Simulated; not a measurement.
Ni: single-point calculation

The run: single-point calculation of Ni (2 atoms in the cell). Method and program: DFT, PBE, PAW with the program's default frozen-core files, scalar-relativistic, spin-polarised.

It belongs to a series of runs on one base structure; here: volume scaled by 0.85, PAW files.

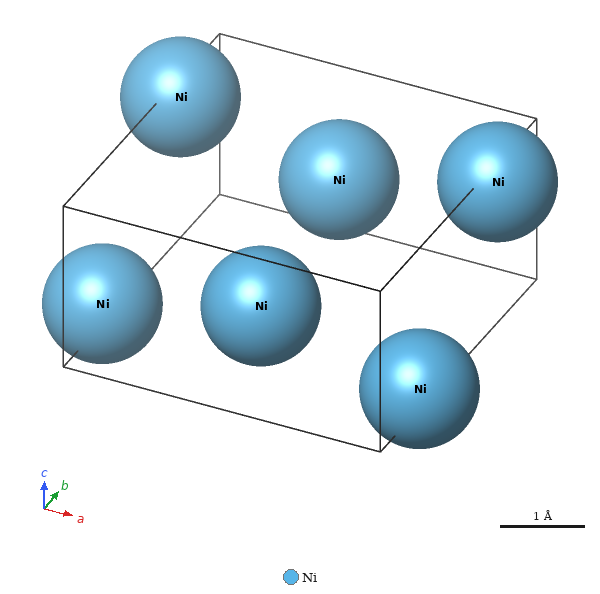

*The input geometry (spheres-only view of the cell 2 times as large as that of the calculation, set on its symmetry axes, seen at an oblique angle).*

Input
```yaml
crystal:
  lattice:
    - [-2.1127783268, 2.1127783268, 1.1449516623]
    - [2.1127783268, -2.1127783268, 1.1449516623]
    - [2.1127783268, 2.1127783268, -1.1449516623]
  atoms:
    - { symbol: Ni, position: [-0.375, -0.125, -0.25], spin: 1.0 }
    - { symbol: Ni, position: [0.375, 0.125, 0.25], spin: 1.0 }
magnetization:
  spin_polarized: true
kpoints:
  mp_grid: { grid: [20, 20, 20] }
scf:
  occupations: { method: fermi_dirac, width: 0.1 }
hamiltonian:
  xc: pbe
  pseudopotentials: { kind: paw }
output:
  forces: true
  stress: true
  eigenvalues: true
  populations: true
```

Machine: 1 thread of Arm Neoverse V2, 24 GiB of memory available, shared host.

Command:
```bash
dft run input.yaml --threads 1 --pin off --max-ram 3072MiB --backend cpu --events-out ev --progress --plain --runs-dir out
```

Output
```
Engine: dft, aarch64-unknown-linux-gnu
Pseudopotentials: kind: paw
Pseudopotential: Ni, paw, valence charge 18, recommended cutoff 420 eV (normal), Ni.paw
Functional definition: PBE
  parameter kappa = 0.804
  parameter beta = 0.06672455060314922
  exchange = pbe_x(kappa = kappa, mu = beta*pi^2/3)
  correlation = pbe_c(beta = beta)
Crystal: 2 atoms, lattice volume = 20.443 Å³
Basis set: ecut = 420 eV, 407 PW (Γ), exchange–correlation on 48×48×48 points (8 copies of the dense FFT grid, shifted against one another)
Bands: 23, of which v1, the nominal top of the filled ones, is band 18 counted from 1 (17 counted from 0)
Symmetry: 16 space group operations
Space group: I41/amd (ITA 141), of the structure as read, at distance tolerance 2.7e-5 Å
Magnetic group: BNS 141.551 (UNI 1211), of the structure as read, at distance tolerance 2.7e-5 Å
k-points: 641 of 8000
Non-local potential: Ni, projectors of the file, l = 0: 3, l = 1: 2, l = 2: 3, l = 3: 1
PAW form: soft (Blöchl's): semilocal exchange-correlation on the pseudo side does not see the compensation charge
PAW one-centre angular grid: Ni, 590 points (default); XC on 64 Gauss nodes
Initial density: superposition of atomic densities (chi_scale 0.1, normalization cell)
Starting moments: Σ|m| = 2 μB on 2 of 2 sites
Initial wavefunctions: pseudopotential atomic-orbital guess
Functional: x = pbe(κ = 0.804, μ = 0.2195149727645171), c = pbe(β = 0.06672455060314922)
iter 1 solved again at ethr=2.60e-3 eV; its pass at ethr=3.10e-3 eV (dr2=9.37e-1 eV) is discarded
SCF iter   1: F=—  HF=-11675.637938 eV  |F-HF|=—  |Δ(HF+E_count)|=         —  Δρ=7.16e-2 (↑7.16e-2 ↓2.80e-2)  dr2=9.39e-1  dr2_m=1.67e-1  M=1.381 μB ∫|m|=1.424 μB  β_m=0.30  ethr=2.60e-3  ⟨swp⟩=1.0  Hψ=147235  notcnv=0
Mixer restart at iter 1: flushing history
preconditioner: auto → none  [metal: Δε(μ)=0.001 eV  Ē_g=9.591 eV  σ=0.100 eV  W_gap=0.00  n_scr=8 (ndim 8)  ℏωp=36.7 eV  f_vac=0.000  D(μ)=3.50/eV (n_scr^D=54)  sad-step TF]
SCF iter   2: F=—  HF=-11675.821903 eV  |F-HF|=—  |Δ(HF+E_count)|=   1.84e-1  Δρ=3.34e-2 (↑1.99e-2 ↓3.34e-2)  dr2=3.43e-2  dr2_m=1.07e-1  M=1.328 μB ∫|m|=1.381 μB  β_m=0.32  ethr=2.60e-3  ⟨swp⟩=2.1  Hψ=45554  notcnv=0
SCF iter   3: F=—  HF=-11676.730115 eV  |F-HF|=—  |Δ(HF+E_count)|=   9.08e-1  Δρ=3.59e-2 (↑1.60e-2 ↓3.59e-2)  dr2=5.50e-2  dr2_m=1.12e-1  M=1.224 μB ∫|m|=1.286 μB  β_m=0.32  ethr=9.52e-5  ⟨swp⟩=2.3  Hψ=60111  notcnv=0  defer=1
SCF iter   4: F=—  HF=-11677.657099 eV  |F-HF|=—  |Δ(HF+E_count)|=   9.27e-1  Δρ=3.38e-2 (↑1.51e-2 ↓3.38e-2)  dr2=5.35e-2  dr2_m=1.08e-1  M=1.065 μB ∫|m|=1.136 μB  β_m=0.09  ethr=9.52e-5  ⟨swp⟩=2.1  Hψ=56571  notcnv=0  defer=1
SCF iter   5: F=—  HF=-11677.517205 eV  |F-HF|=—  |Δ(HF+E_count)|=   1.40e-1  Δρ=2.17e-2 (↑2.17e-2 ↓2.04e-2)  dr2=7.40e-3  dr2_m=7.63e-2  M=1.032 μB ∫|m|=1.091 μB  β_m=0.14  ethr=9.52e-5  ⟨swp⟩=1.8  Hψ=38389  notcnv=0  defer=6
SCF iter   6: F=—  HF=-11678.085835 eV  |F-HF|=—  |Δ(HF+E_count)|=   5.69e-1  Δρ=1.96e-2 (↑1.83e-2 ↓1.96e-2)  dr2=1.64e-3  dr2_m=6.46e-2  M=0.890 μB ∫|m|=0.957 μB  β_m=0.68  ethr=2.06e-5  ⟨swp⟩=2.1  Hψ=60809  notcnv=0  defer=37
SCF iter   7: F=—  HF=-11678.204104 eV  |F-HF|=—  |Δ(HF+E_count)|=   1.18e-1  Δρ=1.66e-2 (↑1.66e-2 ↓3.19e-3)  dr2=4.25e-2  dr2_m=1.06e-2  M=0.336 μB ∫|m|=0.379 μB  β_m=0.88  ethr=4.56e-6  ⟨swp⟩=3.6  Hψ=76262  notcnv=0  defer=37
SCF iter   8: F=—  HF=-11678.198394 eV  |F-HF|=—  |Δ(HF+E_count)|=   5.71e-3  Δρ=7.97e-3 (↑7.97e-3 ↓7.04e-3)  dr2=2.71e-2  dr2_m=2.65e-4  M=0.092 μB ∫|m|=0.109 μB  β_m=0.94  ethr=4.56e-6  ⟨swp⟩=2.2  Hψ=56678  notcnv=0  defer=38
SCF iter   9: F=—  HF=-11678.219158 eV  |F-HF|=—  |Δ(HF+E_count)|=   2.08e-2  Δρ=2.07e-3 (↑2.07e-3 ↓4.60e-4)  dr2=3.86e-4  dr2_m=2.44e-4  M=0.112 μB ∫|m|=0.122 μB  β_m=0.95  ethr=4.56e-6  ⟨swp⟩=2.2  Hψ=59301  notcnv=0  defer=41
SCF iter  10: F=—  HF=-11678.219219 eV  |F-HF|=—  |Δ(HF+E_count)|=   6.06e-5  Δρ=1.32e-3 (↑1.32e-3 ↓5.71e-4)  dr2=8.18e-5  dr2_m=1.64e-4  M=0.052 μB ∫|m|=0.058 μB  β_m=0.93  ethr=1.07e-6  ⟨swp⟩=2.0  Hψ=42119  notcnv=0  defer=41
SCF iter  11: F=—  HF=-11678.219263 eV  |F-HF|=—  |Δ(HF+E_count)|=   4.41e-5  Δρ=3.38e-4 (↑3.38e-4 ↓8.20e-5)  dr2=1.18e-5  dr2_m=6.03e-6  M=0.016 μB ∫|m|=0.018 μB  β_m=0.96  ethr=2.27e-7  ⟨swp⟩=2.1  Hψ=43291  notcnv=0  defer=41
SCF iter  12: F=—  HF=-11678.219267 eV  |F-HF|=—  |Δ(HF+E_count)|=   4.86e-6  Δρ=2.50e-4 (↑1.51e-4 ↓2.50e-4)  dr2=1.30e-6  dr2_m=7.45e-6  M=0.010 μB ∫|m|=0.011 μB  β_m=0.95  ethr=3.27e-8  ⟨swp⟩=2.1  Hψ=44346  notcnv=0  defer=41
SCF iter  13: F=—  HF=-11678.219268 eV  |F-HF|=—  |Δ(HF+E_count)|=   9.72e-8  Δρ=5.65e-5 (↑5.65e-5 ↓2.64e-5)  dr2=1.26e-7  dr2_m=3.17e-7  M=0.002 μB ∫|m|=0.003 μB  β_m=0.98  ethr=3.60e-9  ⟨swp⟩=2.0  Hψ=47692  notcnv=0  defer=41
SCF iter  14: F=—  HF=-11678.219268 eV  |F-HF|=—  |Δ(HF+E_count)|=   5.03e-8  Δρ=2.22e-6 (↑1.77e-6 ↓2.22e-6)  dr2=6.38e-10  dr2_m=3.10e-10  M=-0.000 μB ∫|m|=0.000 μB  β_m=0.99  ethr=3.50e-10  ⟨swp⟩=2.0  Hψ=47490  notcnv=0  defer=41
SCF iter  15: F=-11678.219268 eV  HF=-11678.219268 eV  |F-HF|=1.66e-10  |Δ(HF+E_count)|=  7.77e-10  Δρ=8.34e-7 (↑4.84e-7 ↓8.34e-7)  dr2=1.75e-10  dr2_m=8.65e-12  M=-0.000 μB ∫|m|=0.000 μB  ethr=1.77e-12  ⟨swp⟩=1.7  Hψ=91430  notcnv=0
SCF 1 converged in 15 iterations: F = -11678.219268 eV  dr2 = 1.75e-10
  greatest PAW one-centre occupation: 1.001 electrons in one spin orbital (limit 2), on the Ni atom at site 1 (counted from 0), in its partial waves of l = 1
Initial density: read from a saved state, or passed on in memory by an earlier SCF of this step, an earlier step, the calling program or the single point that the run made first
Starting moments: Σ|m| = 2 μB on 2 of 2 sites; this step starts from the density that it was given
Initial wavefunctions: those read from a saved state, or passed on in memory by an earlier step or the calling program
iter 1 solved again at ethr=1.00e-12 eV; its pass at ethr=2.78e-6 eV (dr2=1.74e-10 eV) is discarded
SCF iter   1: F=—  HF=-11678.219268 eV  |F-HF|=—  |Δ(HF+E_count)|=         —  Δρ=8.29e-7 (↑4.84e-7 ↓8.29e-7)  dr2=1.74e-10  dr2_m=8.46e-12  M=-0.000 μB ∫|m|=0.000 μB  ethr=1.00e-12  ⟨swp⟩=1.0  Hψ=146311  notcnv=0
preconditioner: auto → none  [metal: Δε(μ)=0.002 eV  Ē_g=10.370 eV  σ=0.100 eV  W_gap=0.00  n_scr=8 (ndim 8)  ℏωp=36.7 eV  f_vac=0.000  D(μ)=3.37/eV (n_scr^D=52)]
SCF iter   2: F=—  HF=-11678.212114 eV  |F-HF|=—  |Δ(HF+E_count)|=   7.15e-3  Δρ=6.56e-3 (↑6.56e-3 ↓4.15e-3)  dr2=9.47e-4  dr2_m=5.14e-3  M=0.869 μB ∫|m|=0.936 μB  ethr=2.78e-6  ⟨swp⟩=1.6  Hψ=137398  notcnv=0
SCF iter   3: F=—  HF=-11678.213828 eV  |F-HF|=—  |Δ(HF+E_count)|=   1.71e-3  Δρ=4.74e-3 (↑4.74e-3 ↓3.85e-3)  dr2=1.12e-4  dr2_m=3.42e-3  M=0.794 μB ∫|m|=0.865 μB  ethr=2.78e-6  ⟨swp⟩=1.3  Hψ=75278  notcnv=0
SCF iter   4: F=—  HF=-11678.219223 eV  |F-HF|=—  |Δ(HF+E_count)|=   5.40e-3  Δρ=4.76e-4 (↑4.76e-4 ↓2.29e-4)  dr2=1.38e-5  dr2_m=1.76e-5  M=0.084 μB ∫|m|=0.091 μB  ethr=2.78e-6  ⟨swp⟩=1.0  Hψ=68949  notcnv=0
WARN: the starting moments were not kept: the SCF closed with an absolute magnetisation of 5.4e-5 μB, where they sum to 2 μB in size (2 sites). That is at most 0.1 of that sum. Measured as dr2_m measures the in/out step, that magnetisation stands 3.9e-9 eV from none, at or under the dr2_threshold of 1.0e-7 eV: it is no larger than a step whose dr2_m would equal this threshold. The system may hold no moment; this SCF shows only that its start led to no more than that. To try another start: raise the starting moments (crystal.atoms[].spin, magnetization.per_species, magnetization.initial_magnetization, or on a non-collinear deck that types none of these the spinor_matrix: blocks that start its atoms; where the total moment is fixed, keep their sum and leave initial_magnetization as it is; typed ones take the place of any that the run laid by itself, positive ones on a crystal's lanthanoids without a Hubbard term where scf.initial_density.shell_occupations: [] is typed) or, if the notice of its spin-set hold's release reads "site moments contracting" or "site moments show no strong build", lengthen the hold (scf.mixing.spin_hold: { on: { confirm: 4 } }). Each may lead to a state that holds a moment. A second SCF, from the converged charge density, with the starting moments and any scf.initial_density.shell_occupations laid on it anew, would have followed, and was not run: the deck does not ask for one (magnetization.retry_lost_moments is false, the default). To let it run, set magnetization.retry_lost_moments: true and run the deck again, where that key's refused combinations let it; where memory then withholds it, that run's warning says so.
SCF converged after 15 iterations
Magnetization: -0.0000 μB (18.0000 up, 18.0000 down)
Absolute magnetization: 0.0001 μB (∫|ρ↑−ρ↓|, with the PAW one-centre terms)
Spin contamination: 0.0000 ħ² per cell (⟨S²⟩ above its minimum at these occupations)
Per-site moments (μB) at R_I (Å): [(-2.5801352180246645e-5, 0.9029474089926147), (-2.5801352180172885e-5, 0.9029474089926147)]
Free energy (F): -11678.219268 eV
Harris-Foulkes:  -11678.219268 eV  (|F-HF|=1.66e-10)
Internal energy: -11678.107547 eV  (E = F + TS)
E sigma→0 (E₀):  -11678.163407 eV
Entropy (-TS):   -0.111720 eV (-55.860 meV/atom)
Fermi energy:    19.626086 eV
--- Per-component energies (eV) ---
  E_band       = -520.153366
  E_kinetic    = 571.118451
  E_local      = -6802.267980  (includes V_loc(G=0)·N_el)
  E_nonlocal   = 1274.656132
  E_hartree    = 2855.752828
  E_xc         = -171.255458
  E_vxc        = -220.953999  (∫ρ·V_xc dr)
  E_paw        = -3261.595225  (= ΣΔE_a)
  E_vpaw       = -1054.214134  (= ΣTr[D̂ρ^β])
  E_aug_tail   = 0.001094  (compensation charges beyond the density's cutoff)
  E_ewald      = -6144.517388
  E_smearing   = -0.111720  (= −TS)
  E_closure    = 0.000000  (closes the sum)
  Σ components = -11678.219268   (vs F -11678.219268, Δ=0.00e0)
--- Forces (eV/Å), atoms counted from 1 ---
  atom   1  Ni    -0.00000000     0.00000000    -0.00000000
  atom   2  Ni     0.00000000    -0.00000000     0.00000000
  max |Σ_I F_I| component: 5.55e-17 eV/Å
--- Stress (GPa, compression-positive) ---
       35.977204      -0.000000      -0.000000
       -0.000000      35.977204       0.000000
       -0.000000       0.000000      35.980474
  P = ⅓ Tr σ = 35.9783 GPa (359.783 kbar)
--- Band table (eV; the first three rows and the last of 1282) ---
  k-point 0 ↑: bands = ["-83.6938", "-83.5771", "-44.2270", "-44.2270", "-43.9072", "-43.9013", "-43.8539", "-43.8539", "10.1628", "14.6006", "15.7261", "16.0965", "16.5762", "18.7002", "18.7002", "18.7426", "18.7426", "19.7345", "20.3436", "26.3294", "26.3294", "33.0588", "34.7824"]
  k-point 1 ↑: bands = ["-83.6931", "-83.5778", "-44.2251", "-44.2249", "-43.9094", "-43.9010", "-43.8565", "-43.8539", "10.2085", "14.6203", "15.7382", "16.0861", "16.5654", "18.6952", "18.7081", "18.7508", "18.7516", "19.7177", "20.2830", "26.0258", "26.4384", "33.2302", "34.9924"]
  k-point 2 ↑: bands = ["-83.6909", "-83.5799", "-44.2193", "-44.2189", "-43.9159", "-43.9001", "-43.8641", "-43.8542", "10.3449", "14.6773", "15.7748", "16.0568", "16.5348", "18.6770", "18.7301", "18.7747", "18.7760", "19.6684", "20.1186", "25.2555", "26.7512", "33.5334", "35.6964"]
  k-point 640 ↓: bands = ["-83.6345", "-83.6345", "-44.2844", "-44.2844", "-43.9057", "-43.9057", "-43.8138", "-43.8138", "14.8647", "14.8647", "16.5482", "16.5482", "18.2673", "18.2673", "18.3677", "18.3677", "18.8698", "18.8698", "18.9094", "18.9094", "24.9486", "24.9486", "41.3077"]
--- Löwdin populations: 2 sites ---
  site symbol       q [e]    m [muB]
     0     Ni     17.7908    -0.0000
     1     Ni     17.7908    -0.0000
  spilling = 0.011622 (of n_electrons = 36.000000)
```

File populations.tsv
```
# site	symbol	l	j	q_up	q_dn
# orbitals = lowdin
# n_electrons = 36.000000
# spilling = 0.011622
0	Ni	0_3S	-	0.996710	0.996710
0	Ni	0_4S	-	0.461793	0.461793
0	Ni	1_3P	-	2.998015	2.998015
0	Ni	2_3D	-	4.438876	4.438902
1	Ni	0_3S	-	0.996710	0.996710
1	Ni	0_4S	-	0.461793	0.461793
1	Ni	1_3P	-	2.998015	2.998015
1	Ni	2_3D	-	4.438876	4.438902
```

Results in brief

```tsv
quantity	value
outcome	converged
space group (tolerance 0.01 Å)	I4₁/amd (141)
electrons treated	36
free energy	−11678.2193 eV
Fermi energy	19.626 eV
net moment of the cell	0.00 μB
integrated absolute moment	0.00 μB
pressure	35.98 GPa
largest force (length of the vector)	under 0.001 eV/Å
wall time	2.5 min
peak memory	2 GiB
```

Notes on the run: the search outside the symmetry group is no proof of a minimum; starting moments were lost or changed. The cell is under a pressure of 36 GPa at this level, so it is not at its volume of zero pressure.
